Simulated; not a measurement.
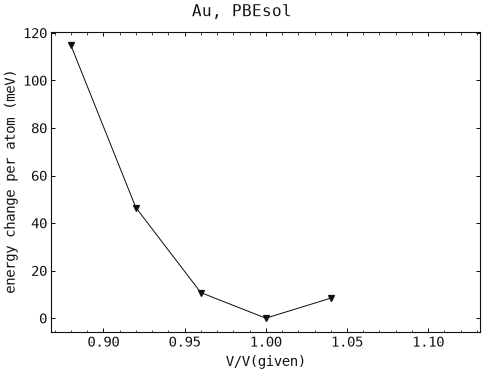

The picture above shows the energy change per atom against V/V(given) for Au, space group Fd-3m (No. 227).

Structure:
```yaml
crystal:
  lattice:
    - [0.00000, 3.01200, 3.01200]
    - [3.01200, 0.00000, 3.01200]
    - [3.01200, 3.01200, 0.00000]
  atoms:
    - { symbol: Au, position: [0.12500, 0.12500, 0.12500] }
    - { symbol: Au, position: [0.87500, 0.87500, 0.87500] }
```

Calculation: plane-wave DFT, scalar-relativistic PAW made under PBE with cores redone for the functional, no dispersion; the given relaxed cell is scaled uniformly, energy at zero smearing counts from the unscaled cell, pressure at the given Fermi-Dirac smearing is positive in compression. Level: PBEsol, no spin polarisation.

- wave cutoff: 420 eV
- smearing width: 0.1 eV
- k mesh: 10×10×10

V(given) is 27.33 Å³/atom.

The points at V/V(given) 1.08 and 1.12 are left out of the plot. What values does the calculation give there?

```csv
V/V(given),energy change per atom (meV)
1.08,31
1.12,66
```

Run times: 7 timed runs behind this (PBEsol equation of state; inputs of 2 atoms) took 0.81 to 1.2 s of wall time each (median 0.94 s), on 2 threads of Intel Xeon Platinum 8488C (Sapphire Rapids). The hosts were shared, and the program was a development build.
